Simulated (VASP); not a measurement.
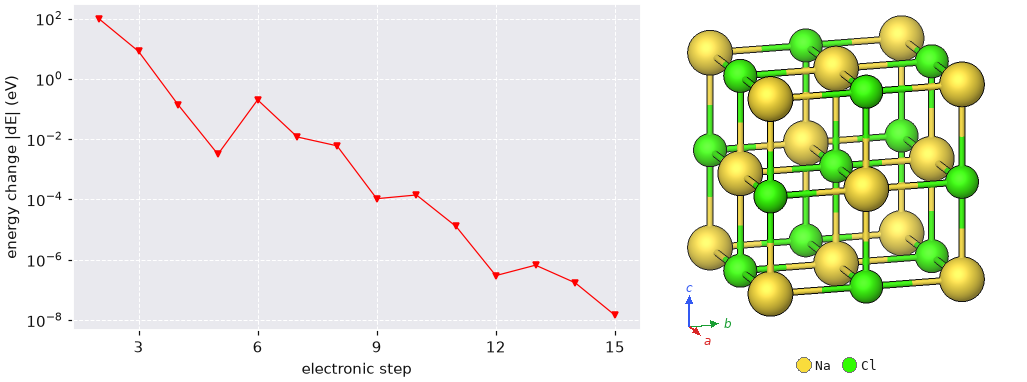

Beside the plot: the structure in its conventional cell.

Convergence history. Electronic steps of a calculation: energy change |dE|. The run: NaCl (Fm-3m, 2 atoms in the cell; hydrostatic strain +2.0%), by DFT, PBE, plane waves, PAW in VASP 6.6.1; cutoff 520 eV, 8×8×8 k-mesh, Fermi–Dirac smearing of 0.02 eV.

It converged, after 15 steps. The energy change falls unevenly and jumps up by a factor of two or more twice on the way down, most sharply at step 6 (by a factor of about 60). The jump at step 6 comes where the charge density, held fixed for the first 5 steps, starts to be updated. The energy change starts near 100 and ends near 10⁻⁸ eV.

Run time: the PBE single point behind this (2 atoms in its input) took 14 s on one MPI rank of Intel Xeon Platinum 8488C. Command: `mpirun -np 1 vasp_std`. The host was shared, so the time is rough.
